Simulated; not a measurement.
# LaOF: what the fields show

Input

```
crystal:
  lattice:
    - [4.1006997288, 0.0, 0.0]
    - [0.0, 4.1006997288, 0.0]
    - [0.0, 0.0, 6.076140034]
  atoms:
    - { symbol: La, position: [0.5, 0.0, 0.2032776717] }
    - { symbol: La, position: [0.0, 0.5, 0.7967223283] }
    - { symbol: O, position: [0.0, 0.0, 0.0] }
    - { symbol: O, position: [0.5, 0.5, 0.0] }
    - { symbol: F, position: [0.5, 0.0, 0.6044612221] }
    - { symbol: F, position: [0.0, 0.5, 0.3955387779] }
basis:
  ecutwfc: 420
  ecutrho_ratio: 4
kpoints:
  mp_grid: { grid: [6, 6, 4] }
hamiltonian:
  xc: pbe
scf:
  occupations: { method: gaussian, width: 0.05 }
output:
  forces: true
  stress: true
  eigenvalues: true
  populations: true
  write_density: true
  write_potential: true
  elf: true
  volumetric_format: npy
magnetization:
  noncollinear: true
  spin_orbit: true
relax:
  f_tol: 0.01
  max_steps: 40
  cell: { stress_tol: 0.1, fix: [volume] }
```

Command:

```sh
dft run input.yaml --threads 4 --pin off --max-ram 8192MiB --backend cpu --events-out ev --progress --plain --runs-dir out
```

Below, planes, directions and counts refer to the conventional cell (a = 4.11 Å, b = 4.11 Å, c = 6.04 Å, α = 90.00°, β = 90.00°, γ = 90.00°).

The fields are those of the relaxed geometry.

Space group P4/nmm; started from the PbFCl prototype; changed on purpose from its base cell (volume × 1.040); computed pressure about −2 GPa in this cell.

The calculation used DFT PBE, spin-orbit coupling, plane waves, PAW.

In a PAW calculation such maps are meaningful between the atoms, not at the nuclei.

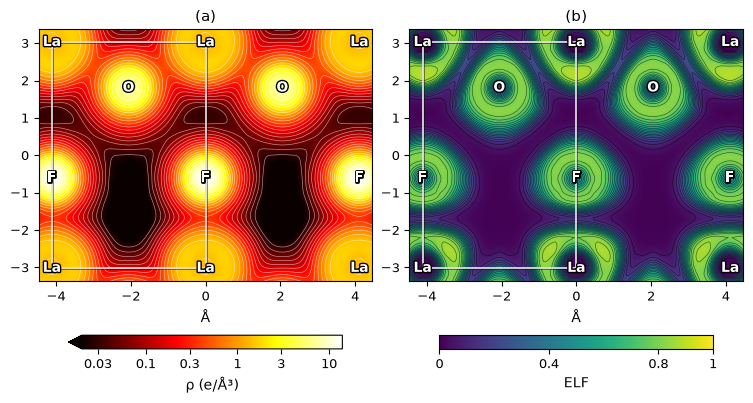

Figure 1. (a) valence charge density (pseudo); (b) electron localisation function on the (010) plane of the conventional cell.

Interpret the plot.

Atoms in the plane: La, O and F. La–O (2.39 Å): the density is about 0.48 e/Å³ at the midpoint; the ELF peaks at about 0.80 in the valence shell of O, 0.6 Å from its nucleus, and drops to about 0.20 between the two atoms; a closed-shell, largely ionic contact. La–F (2.42 Å): the density is about 0.41 e/Å³ at the midpoint, with its minimum of 0.36 e/Å³ about 1.3 Å from La; the ELF is about 0.20 at the midpoint; an ionic contact with no shared pair. Between the atoms the lowest density in this plane is 0.009 e/Å³. The features right at La lie inside the PAW spheres, where the map follows smoothed inner orbitals and isn't to be read closely.

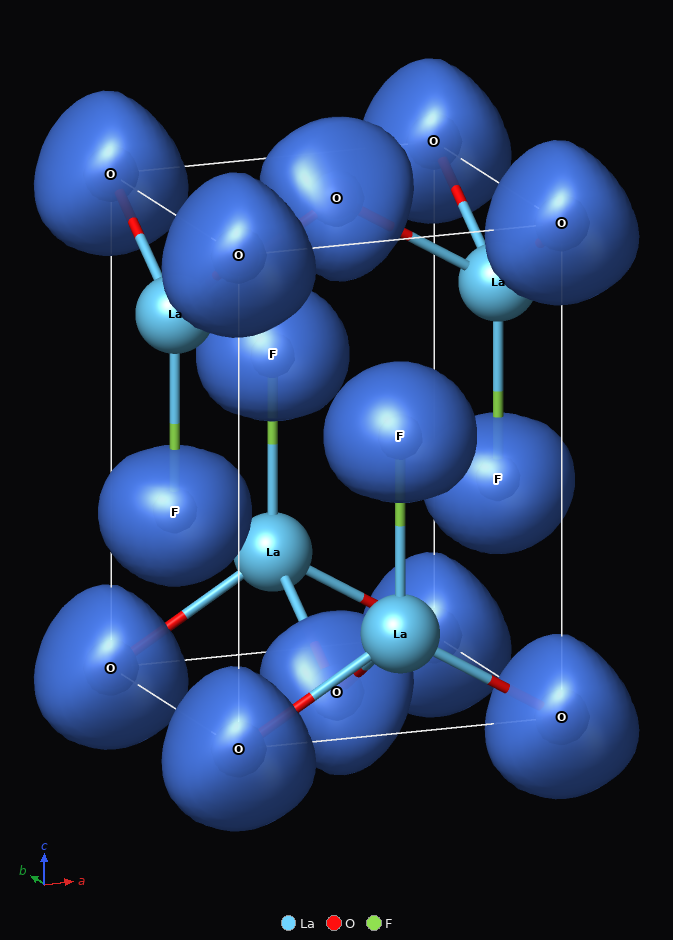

Figure 2. Isosurface of the ELF at 0.65 (blue), seen slightly off an axis. Core shells and regions of very low density are left out. Sticks mark near contacts.

Where are the electrons localised?

The ELF exceeds this value in two regions wrapped around F (the valence shell of each) and two regions wrapped around O (the valence shell of each), counted in one cell of 6 atoms. Regions shared between cells count once.

Does the calculation give a band gap?

It is gapped, with a Kohn–Sham gap of 4.5 eV on the k-point mesh, an upper bound to the gap of this method.

Time and hardware: the PBE fixed-volume relaxation with spin-orbit coupling behind this (6 atoms in its input) took 1.7 min of wall time on 4 threads of Arm Neoverse V1, with a peak memory of 1 GiB. The host was shared, and the program was a development build.
